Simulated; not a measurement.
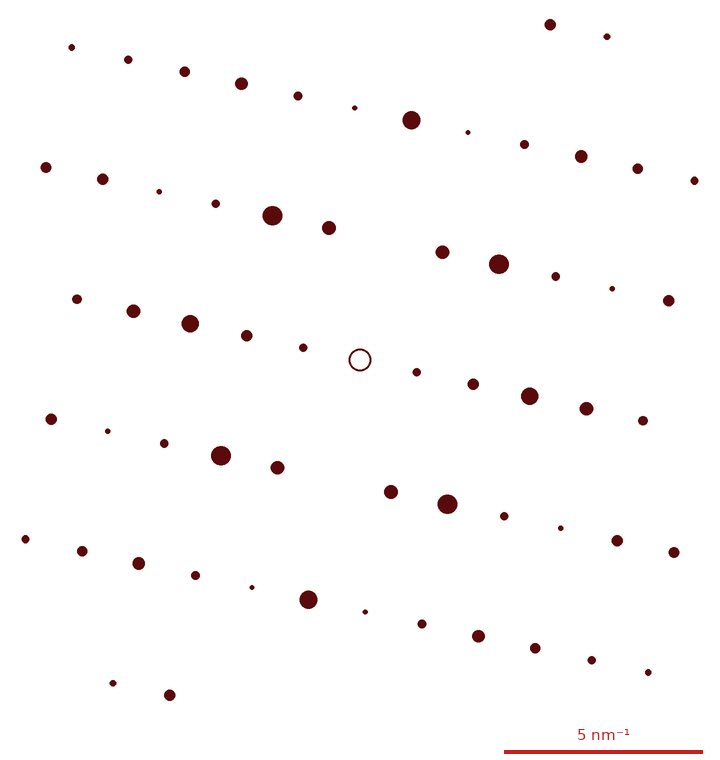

Simulated selected-area electron diffraction pattern (120 kV, kinematic approximation, thin crystal, B = 0.8 Å² for all atoms).

It belongs to BrNO, space group P4/nmm (No. 129), a = 3.22 Å, c = 6.83 Å. Structure: coordinates from a relaxation (final pressure about 20 GPa) with DFT, PAW plane waves, pbe, spin-orbit; the starting structure was generated, so it need not be a known form of this composition.

```cif
data_structure
_symmetry_space_group_name_H-M 'P4/nmm:1'
_symmetry_Int_Tables_number 129
_cell_length_a 3.2248
_cell_length_b 3.2248
_cell_length_c 6.8275
_cell_angle_alpha 90.000
_cell_angle_beta 90.000
_cell_angle_gamma 90.000
_cell_volume 71.00
loop_
_atom_site_label
_atom_site_type_symbol
_atom_site_symmetry_multiplicity
_atom_site_Wyckoff_symbol
_atom_site_fract_x
_atom_site_fract_y
_atom_site_fract_z
_atom_site_occupancy
Br1 Br 2 c 0.00000 0.50000 0.63252 1
N1 N 2 c 0.00000 0.50000 0.09260 1
O1 O 2 a 0.00000 0.00000 0.00000 1
```

Question: Which low-index zone axis gives this pattern?

Answer: The spots form a rectangular net whose two shortest vectors correspond to d = 6.83 Å and 3.22 Å, 90.0° apart. They index as 0 0 1 and 0 1 0 (itself extinct), so the zone axis is ±[100] (or an equivalent direction of <100>).

Question: Which reflections of this zone are missing, and why?

Answer: A screw axis and a glide plane both extinguish reflections such as 0 1 0. In a thicker crystal double diffraction can put intensity into those places emptied by glide planes or screw axes that lie on the net of the visible spots, but never into those emptied by centring.

Question: List the strongest reflections.

Answer: Strongest reflections with d > 1.18 Å, one of each family (|F|² from tabulated Gaussian fits of the electron scattering factors, times a small damping for the curvature of the Ewald sphere):

| hkl | d (Å) | I (strongest = 100) |
| --- | --- | --- |
| 0 1 2 | 2.344 | 100 |
| 0 2 0 | 1.612 | 74 |
| 0 0 3 | 2.276 | 64 |
| 0 1 1 | 2.916 | 26 |
| 0 0 4 | 1.707 | 22 |
| 0 2 3 | 1.316 | 18 |

The run behind this (6 atoms in its input) took 65 s on 2 threads of Arm Neoverse V2. Command: `dft run input.yaml --threads 2 --pin off --max-ram 3584MiB --backend cpu --events-out ev --progress --plain --runs-dir out`. The host was shared with other jobs. The program was a development build.
